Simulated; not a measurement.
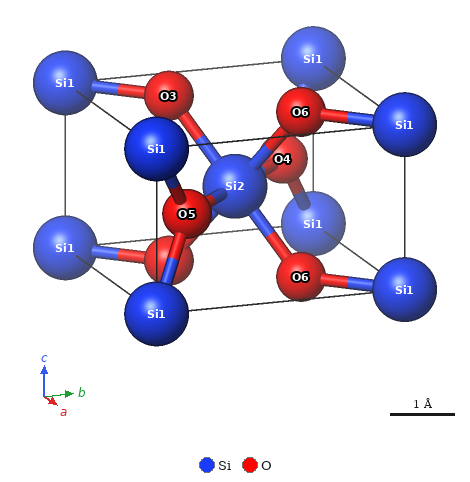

Figure 1. The structure as given in the input (ball-and-stick view of the cell of the calculation, seen slightly off an axis; atoms are numbered from 1 in the order of the input). An atom can appear more than once, as a periodic image. Near neighbours in the periodic cell (some may lie outside the picture): Si has 6 O at 1.76 to 1.79 Å; O has 3 Si at 1.76 to 1.79 Å.

Run report: SiO$_{2}$, band-structure calculation

- system: SiO$_{2}$ (P4₂/mnm, 6 atoms in the cell)
- method: DFT, PBE, plane waves, PAW, no spin polarisation

The structure was built on a prototype by a generator. The geometry comes from this level: r2SCAN (a point of a series of strains). It belongs to a series of runs on one base structure; here: epitaxial_xy strain -1.0%. Figures and captions count atoms from 1; the log counts them from 0 in places.

**Input**
```yaml
crystal:
  lattice:
    - [4.1433369106, 0.0, 0.0]
    - [0.0, 4.1433369106, 0.0]
    - [0.0, 0.0, 2.6829309357]
  atoms:
    - { symbol: Si, position: [0.0, 0.0, 0.0] }
    - { symbol: Si, position: [0.5, 0.5, 0.5] }
    - { symbol: O, position: [0.3051305505, 0.3051305505, 0.0] }
    - { symbol: O, position: [0.1948694495, 0.8051305505, 0.5] }
    - { symbol: O, position: [0.8051305505, 0.1948694495, 0.5] }
    - { symbol: O, position: [0.6948694495, 0.6948694495, 0.0] }
kpoints:
  mp_grid: { grid: [6, 6, 10] }
  band_path:
    path:
      - [0.0, 0.0, 0.0]
      - [0.0, 0.5, 0.0]
      - [0.5, 0.5, 0.0]
      - [0.0, 0.0, 0.5]
      - [0.0, 0.5, 0.5]
      - [0.5, 0.5, 0.5]
    npoints: 1
hamiltonian:
  xc: pbe
scf:
  occupations: { method: fermi_dirac, width: 0.02 }
  n_extra_bands: 5
output:
  forces: true
  stress: true
  eigenvalues: true
  write_density: true
  write_potential: true
  elf: true
  volumetric_format: npy
```

Launch command:
```bash
dft run input.yaml --threads 2 --pin off --max-ram 20275MiB --backend cpu --events-out ev --progress --plain --runs-dir out
```

**The program's output**
```
scf.n_extra_bands = 5 over 16 filled bands (N_el = 32.0): the run solves 21 bands
Engine: dft, x86_64-unknown-linux-gnu
Pseudopotentials: kind: paw
Pseudopotential: Si, paw, valence charge 4, recommended cutoff 420 eV (normal), Si.paw
Pseudopotential: O, paw, valence charge 6, recommended cutoff 420 eV (normal), O.paw
Functional definition: PBE
  parameter kappa = 0.804
  parameter beta = 0.06672455060314922
  exchange = pbe_x(kappa = kappa, mu = beta*pi^2/3)
  correlation = pbe_c(beta = beta)
Crystal: 6 atoms, lattice volume = 46.059 Å³
Basis set: ecut = 420 eV, 913 PW (Γ), exchange–correlation on 60×60×36 points (8 copies of the dense FFT grid, shifted against one another)
Bands: 21, of which v1, the nominal top of the filled ones, is band 16 counted from 1 (15 counted from 0)
Symmetry: 16 space group operations
Space group: P42/mnm (ITA 136), of the structure as read, at distance tolerance 3.6e-5 Å
k-points: 60 of 360
Non-local potential: Si, projectors of the file, l = 0: 2, l = 1: 2, l = 2: 2
Non-local potential: O, projectors of the file, l = 0: 2, l = 1: 2, l = 2: 1
PAW form: soft (Blöchl's): semilocal exchange-correlation on the pseudo side does not see the compensation charge
PAW one-centre angular grid: Si, 110 points (default); XC on 64 Gauss nodes
PAW one-centre angular grid: O, 110 points (default); XC on 64 Gauss nodes
Initial density: superposition of atomic densities (neutral atoms: chi_scale 0, normalization atom), corrected by the library's trained network
Initial wavefunctions: pseudopotential atomic-orbital guess
Functional: x = pbe(κ = 0.804, μ = 0.2195149727645171), c = pbe(β = 0.06672455060314922)
SCF iter   1: F=—  HF=-3546.922664 eV  |F-HF|=—  |Δ(HF+E_count)|=         —  Δρ=3.46e-3  dr2=2.16e-3  ethr=1.77e-3  ⟨swp⟩=6.8  Hψ=7141  notcnv=0
preconditioner: auto → none  [insulator: Δε(μ)=5.734 eV  Ē_g=18.517 eV  σ=0.020 eV  W_gap=1.00  n_scr=10 (ndim 8)  ℏωp=31.0 eV  f_vac=0.000  D(μ)=0.00/eV (n_scr^D=0)  ε∞_Penn≈3.8]
SCF iter   2: F=—  HF=-3546.923113 eV  |F-HF|=—  |Δ(HF+E_count)|=   4.49e-4  Δρ=1.59e-3  dr2=3.91e-4  ethr=6.75e-6  ⟨swp⟩=2.0  Hψ=2883  notcnv=0  defer=60
SCF iter   3: F=—  HF=-3546.923163 eV  |F-HF|=—  |Δ(HF+E_count)|=   5.02e-5  Δρ=7.14e-4  dr2=5.79e-5  ethr=1.22e-6  ⟨swp⟩=2.0  Hψ=1922  notcnv=0  defer=60
SCF iter   4: F=—  HF=-3546.923148 eV  |F-HF|=—  |Δ(HF+E_count)|=   1.51e-5  Δρ=1.12e-4  dr2=2.11e-6  ethr=1.81e-7  ⟨swp⟩=2.6  Hψ=2173  notcnv=0  defer=60
iter 5 did not close the SCF: its close was put off for the readings that it lacked (scf_convergence_deferred on its scf_iter line)
SCF iter   5: F=-3546.923150 eV  HF=-3546.923150 eV  |F-HF|=3.40e-9  |Δ(HF+E_count)|=   1.89e-6  Δρ=1.67e-5  dr2=5.86e-8  ethr=6.60e-9  ⟨swp⟩=2.0  Hψ=1966  notcnv=0  defer=60
SCF iter   6: F=-3546.923150 eV  HF=-3546.923150 eV  |F-HF|=8.59e-10  |Δ(HF+E_count)|=   2.63e-8  Δρ=2.14e-6  dr2=6.28e-10  ethr=1.83e-10  ⟨swp⟩=9.8  Hψ=9088  notcnv=0
SCF 1 converged in 6 iterations: F = -3546.923150 eV  dr2 = 6.28e-10
  greatest PAW one-centre occupation: 0.861 electrons in one spin orbital (limit 2), on the O atom at site 5 (counted from 0), in its partial waves of l = 0
```

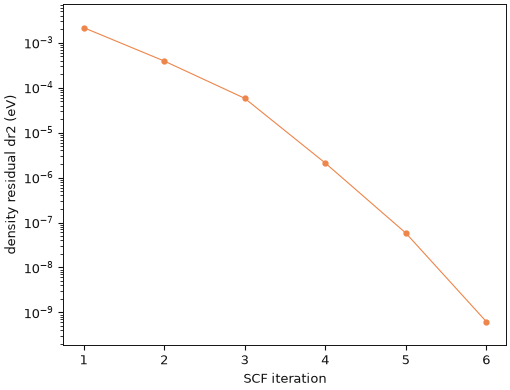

Figure 2. Convergence of the self-consistent field: density residual dr2 against the SCF iteration. The residual falls at every step.

```
NSCF: frozen V_eff on 6 k-points
SCF converged after 6 iterations
Free energy (F): -3546.923150 eV
Harris-Foulkes:  -3546.923150 eV  (|F-HF|=8.59e-10)
Internal energy: -3546.923150 eV  (E = F + TS)
E sigma→0 (E₀):  -3546.923150 eV
Fermi energy:    13.664814 eV
--- Per-component energies (eV) ---
  E_band       = 71.619907
  E_kinetic    = 817.553766
  E_local      = -1208.213685  (includes V_loc(G=0)·N_el)
  E_nonlocal   = 236.951902
  E_hartree    = 429.603450
  E_xc         = -412.805048
  E_vxc        = -480.768588  (∫ρ·V_xc dr)
  E_paw        = -1662.244443  (= ΣΔE_a)
  E_vpaw       = -153.120969  (= ΣTr[D̂ρ^β])
  E_aug_tail   = 0.010098  (compensation charges beyond the density's cutoff)
  E_ewald      = -1747.779190
  E_smearing   = -0.000000  (= −TS)
  E_closure    = 0.000000  (closes the sum)
  Σ components = -3546.923150   (vs F -3546.923150, Δ=0.00e0)
--- Forces (eV/Å), atoms counted from 1 ---
  atom   1  Si    -0.00000000    -0.00000000     0.00000000
  atom   2  Si    -0.00000000     0.00000000     0.00000000
  atom   3  O     -0.04678851    -0.04678851     0.00000000
  atom   4  O      0.04678851    -0.04678851     0.00000000
  atom   5  O     -0.04678851     0.04678851     0.00000000
  atom   6  O      0.04678851     0.04678851     0.00000000
  max |Σ_I F_I| component: 2.78e-17 eV/Å
--- Stress (GPa, compression-positive) ---
       15.061367       0.000000       0.000000
        0.000000      15.061367       0.000000
        0.000000       0.000000      10.614708
  P = ⅓ Tr σ = 13.5791 GPa (135.791 kbar)
--- Band table (eV; the first three rows and the last of 60) ---
  k-point 0: bands = ["-11.8691", "-8.1714", "-8.1714", "-7.8499", "-0.2021", "4.3622", "4.3622", "4.4446", "5.2146", "5.6874", "7.5770", "7.5770", "8.2625", "9.9182", "9.9182", "10.8004", "16.5292", "17.3728", "19.2043", "19.2043", "21.9612"]
  k-point 1: bands = ["-11.7366", "-8.1054", "-8.1054", "-7.8422", "-0.1531", "4.4720", "4.4720", "4.5896", "4.8606", "5.4923", "7.1276", "7.1276", "7.7896", "9.8180", "9.8180", "10.6701", "17.0253", "18.0922", "19.7965", "19.7965", "21.2944"]
  k-point 2: bands = ["-11.3495", "-7.9253", "-7.9253", "-7.8646", "-0.0302", "4.1796", "4.7886", "4.7886", "4.8085", "5.0167", "6.0946", "6.0946", "6.8475", "9.5027", "9.5027", "10.2655", "18.0143", "19.7637", "20.9016", "21.2228", "21.2228"]
  k-point 59: bands = ["-8.7984", "-8.7984", "-7.6406", "-7.6406", "-0.0857", "-0.0857", "2.5238", "2.5238", "6.2848", "6.2848", "6.3076", "6.3076", "9.0788", "9.0788", "9.2184", "9.2184", "18.1232", "18.1232", "22.0196", "22.0196", "22.5435"]
```

**File rho_z.tsv**
```
# z_ang	rho[e/angstrom^3]
# format = dft-planar-average/11
# lattice	4.143336911	0.000000000	0.000000000
# lattice	0.000000000	4.143336911	0.000000000
# lattice	0.000000000	0.000000000	2.682930936
# sites	6
# site	14	0.000000000	0.000000000	0.000000000
# site	14	2.071668455	2.071668455	1.341465468
# site	8	1.264258672	1.264258672	0.000000000
# site	8	0.807409783	3.335927128	1.341465468
# site	8	3.335927128	0.807409783	1.341465468
# site	8	2.879078238	2.879078238	0.000000000
0.000000	9.267470e-1
0.149052	8.693351e-1
0.298103	7.283854e-1
0.447155	5.774607e-1
0.596207	4.879027e-1
0.745259	4.879027e-1
0.894310	5.774607e-1
1.043362	7.283854e-1
1.192414	8.693351e-1
1.341465	9.267470e-1
1.490517	8.693351e-1
1.639569	7.283854e-1
1.788621	5.774607e-1
1.937672	4.879027e-1
2.086724	4.879027e-1
2.235776	5.774607e-1
2.384827	7.283854e-1
2.533879	8.693351e-1
```

**File v_z.tsv**
```
# z_ang	v_es[eV]	v_tot[eV]
# format = dft-planar-average/11
# xc	pbe
# density_cutoff_ev	1680
# datasets	Si=:simpson_from_first_knot:soft	O=:simpson_from_first_knot:soft
# lattice	4.143336911	0.000000000	0.000000000
# lattice	0.000000000	4.143336911	0.000000000
# lattice	0.000000000	0.000000000	2.682930936
# sites	6
# site	14	0.000000000	0.000000000	0.000000000
# site	14	2.071668455	2.071668455	1.341465468
# site	8	1.264258672	1.264258672	0.000000000
# site	8	0.807409783	3.335927128	1.341465468
# site	8	3.335927128	0.807409783	1.341465468
# site	8	2.879078238	2.879078238	0.000000000
0.000000	-3.275146e-1	-1.308333e1
0.149052	3.381906e-1	-1.227412e1
0.298103	2.182125e0	-1.015849e1
0.447155	4.544927e0	-7.418686e0
0.596207	6.786519e0	-4.865357e0
0.745259	6.786519e0	-4.865357e0
0.894310	4.544927e0	-7.418686e0
1.043362	2.182125e0	-1.015849e1
1.192414	3.381906e-1	-1.227412e1
1.341465	-3.275146e-1	-1.308333e1
1.490517	3.381906e-1	-1.227412e1
1.639569	2.182125e0	-1.015849e1
1.788621	4.544927e0	-7.418686e0
1.937672	6.786519e0	-4.865357e0
2.086724	6.786519e0	-4.865357e0
2.235776	4.544927e0	-7.418686e0
2.384827	2.182125e0	-1.015849e1
2.533879	3.381906e-1	-1.227412e1
```

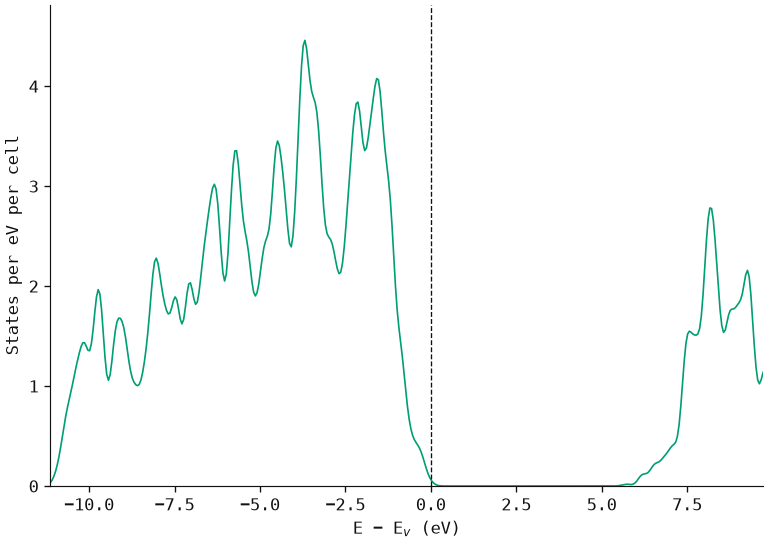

Figure 3. Density of states (the curve is built from the levels of the k mesh with Gaussians 0.3 eV wide, which also blur the band edges), with energies from the valence-band top. There is a gap of 5.73 eV on the k-point mesh. Small ripples come from the finite k-point mesh.

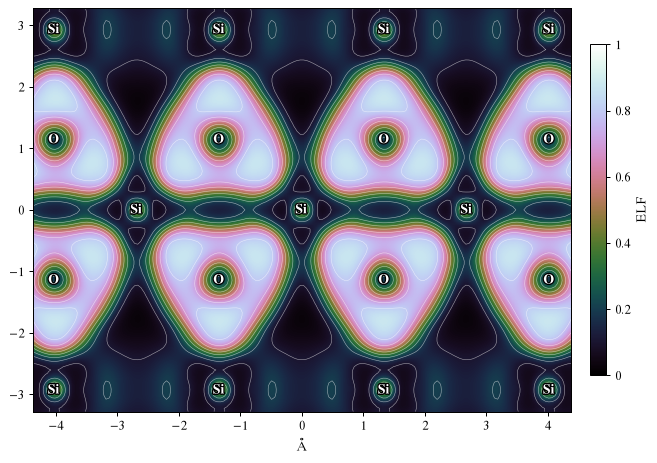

Figure 4. ELF on the (110) plane of the conventional cell. The fields are those of the smooth PAW valence density.

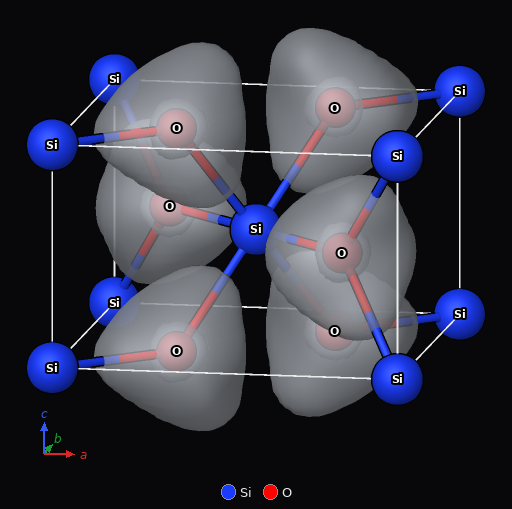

Figure 5. Isosurface of the electron localisation function at 0.65 (grey), seen slightly off an axis. Only the valence region is drawn (cores and ρ < 0.01 e/Å³ removed). Sticks mark near contacts. The outline is the cell set on symmetry axes.

**Key numbers**

```json
{"quantity": "outcome", "value": "converged"}
{"quantity": "space group (tolerance 0.01 Å)", "value": "P4₂/mnm (136)"}
{"quantity": "electrons treated", "value": "32"}
{"quantity": "free energy", "value": "−3546.9231 eV"}
{"quantity": "Fermi energy", "value": "13.665 eV"}
{"quantity": "gap on the k-point mesh", "value": "5.73 eV"}
{"quantity": "pressure", "value": "13.58 GPa"}
{"quantity": "largest force (length of the vector)", "value": "0.066 eV/Å"}
{"quantity": "hardware", "value": "2 threads of AMD EPYC (Zen 3), 288 GiB of memory available, shared host"}
{"quantity": "wall time", "value": "1.5 s (CPU time 2.9 s)"}
{"quantity": "peak memory", "value": "0.55 GiB"}
```

**Remarks**

The cell is under a pressure of 13.6 GPa at this level, so it is not at its volume of zero pressure.
